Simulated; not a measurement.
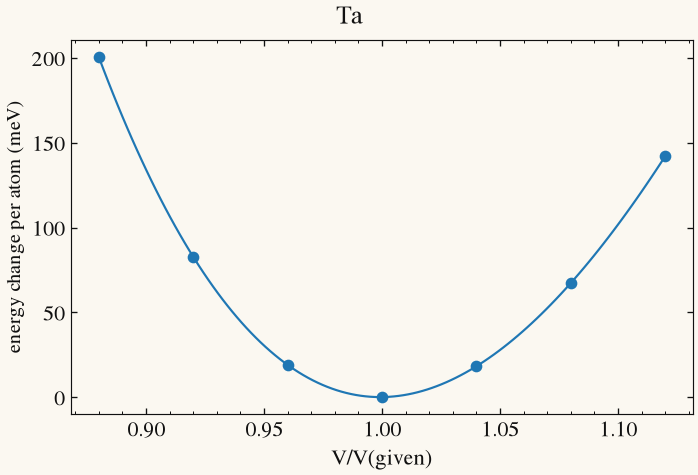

The figure shows the energy change per atom against V/V(given) for Ta, space group P6_3/mmc (No. 194).

The given structure:
```yaml
crystal:
  lattice:
    - [2.93307, 0.00000, 0.00000]
    - [-1.46654, 2.54012, 0.00000]
    - [0.00000, 0.00000, 9.97175]
  atoms:
    - { symbol: Ta, position: [0.00000, 0.00000, 0.00000] }
    - { symbol: Ta, position: [0.00000, 0.00000, 0.50000] }
    - { symbol: Ta, position: [0.33333, 0.66667, 0.25000] }
    - { symbol: Ta, position: [0.66667, 0.33333, 0.75000] }
```

How it was computed, with an electronic-structure code: plane-wave DFT, scalar-relativistic PAW made under PBE with cores redone for the functional, no dispersion; the given relaxed cell is scaled uniformly, energy at zero smearing counts from the unscaled cell, pressure at the given Fermi-Dirac smearing is positive in compression. Level: r2SCAN, no spin polarisation.

wave cutoff 500 eV; smearing width 0.1 eV; k mesh 14×14×4.

V(given) is 18.57 Å³/atom.

From this curve and the settings, what does the calculation give for the pressure at the same points?

The pressure falls from 31.93 GPa at V/V(given) 0.88 to −18.34 GPa at 1.12, and changes sign near 1.00.

```
V/V(given)  pressure (GPa)
      0.88           31.93
      0.92           19.28
      0.96            8.76
      1.00           -0.01
      1.04           -7.29
      1.08          -13.34
      1.12          -18.34
```

Time and hardware: 7 timed runs behind this (r2SCAN equation of state; inputs of 4 atoms) took 22 to 35 s of wall time each (median 24 s), on one thread of Intel Xeon Platinum 8259CL (Skylake/Cascade Lake). Launch command: `dft run input.yaml --threads 1 --pin off --max-ram 3584MiB --backend cpu --events-out ev --progress --plain --runs-dir out`. The hosts were shared with other jobs. The program was a development build.
